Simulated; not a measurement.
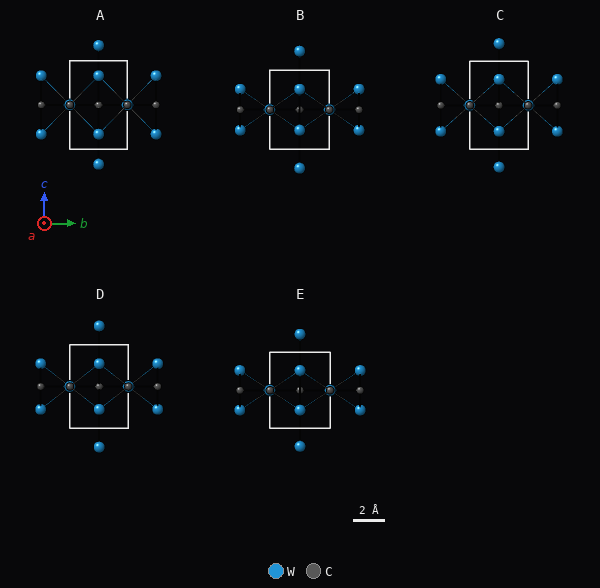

5 geometries from one relaxation of a crystal of W3C2 (a generated structure, set up in P4/mmm) (coarse preliminary run), in shuffled order. A ball-and-stick model of the cell of the calculation, seen along the a axis.

These are results of an electronic-structure code, DFT PBE, scalar-relativistic, plane waves, PAW, not measurements. Set-up: plane-wave cutoff 420 eV; k-point mesh 4 × 4 × 4; occupations gaussian; smearing width 0.1 eV; no spin polarisation; cell and atoms relaxed; force threshold 0.04 eV/Å; at most 70 steps.

Question: Put them in the order of the run, from the start to the converged end.

Answer: A, C, D, B, E. They are steps 0, 1, 2, 3, 8, at +5.914 eV per cell of the calculation, +2.504 eV per cell of the calculation, +0.856 eV per cell of the calculation, +0.136 eV per cell of the calculation relative to the last. The largest moves relative to the cell, 0.34 Å, are those of W atoms. C stays in place. The volume changes by −5.9 %, with a = b 3.778 → 3.960 Å (+4.8 %), c 5.831 → 4.995 Å (−14.3 %). Among the contacts that change: W–W 3.843 → 2.603 Å, W–W 1.988 → 2.391 Å, C–W 2.694 → 2.369 Å, W–W 3.291 → 3.088 Å. New near contacts form, among them: W–W (3.84 → 2.60 Å). Bond angles that change, for instance: C–W–C 89.0° → 113.4°, W–C–W 89.0° → 113.4°, W–C–W 91.0° → 66.6°. The space group stays P4/mmm (No. 123). The energy falls by 5.914 eV per cell of the calculation in 7 accepted moves (8 points after the start). The largest force component goes from 13 to 0.005 eV/Å. Pressure: 19.17 GPa at the start and 0.03 GPa at the end. At 1 point the geometry stayed and the basis and grid were re-selected for the new cell (energy shift of 3.3 meV per cell of the calculation at most each time). Cost: 8.9 s on 1 thread of AMD EPYC 9R45 96-Core Processor (Zen 5), on a shared host, peak memory 0.41 GiB.

Limits of the set-up: the k-point mesh may be coarse for a cell with partly filled bands.
